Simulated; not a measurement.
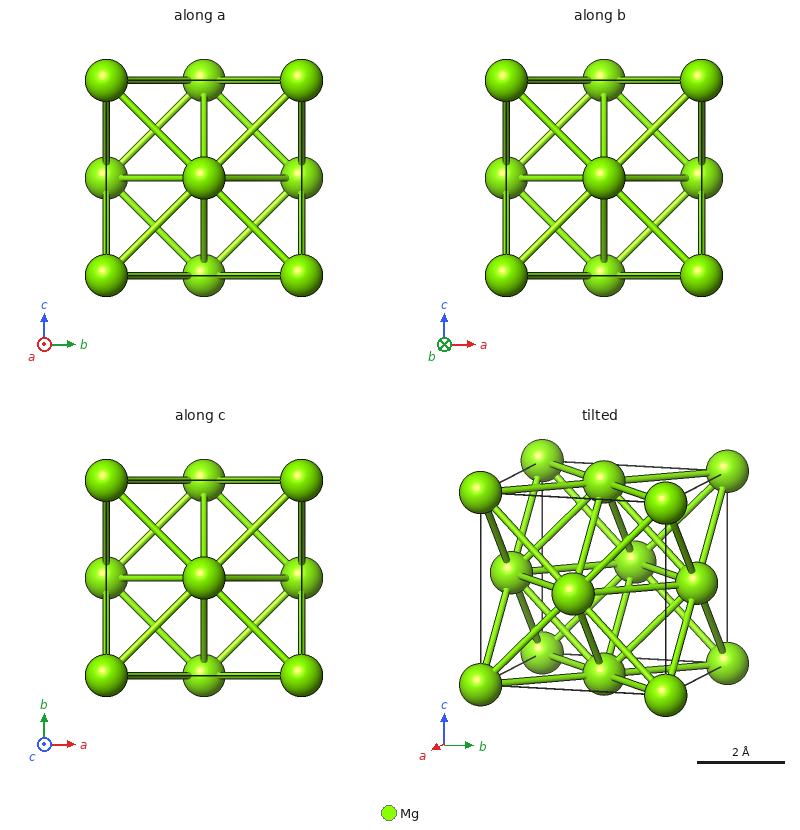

Structure drawing (ball-and-stick), viewed along the a axis, along the b axis, along the c axis and slightly off an axis. The frame is the conventional unit cell; atoms at its boundary are shown with their periodic copies.

Lattice parameters: a = 4.497 Å, b = 4.497 Å, c = 4.497 Å, α = 90.00°, β = 90.00°, γ = 90.00°.

Q: From the views, write a table of Wyckoff sites.

A: Space group Fm-3m (No. 225).
| atom | site | x | y | z |
| --- | --- | --- | --- | --- |
| Mg | 4a | 0.0000 | 0.0000 | 0.0000 |

The model was built from a structure type filled with this element by a generator (whether the element takes this form wasn't checked). A relaxation with DFT r2SCAN, scalar-relativistic, plane waves, PAW gave the geometry drawn.

Timing: the r2SCAN cell relaxation behind this needed 61 s of wall time on one thread (processor not recorded). The program was a development build.
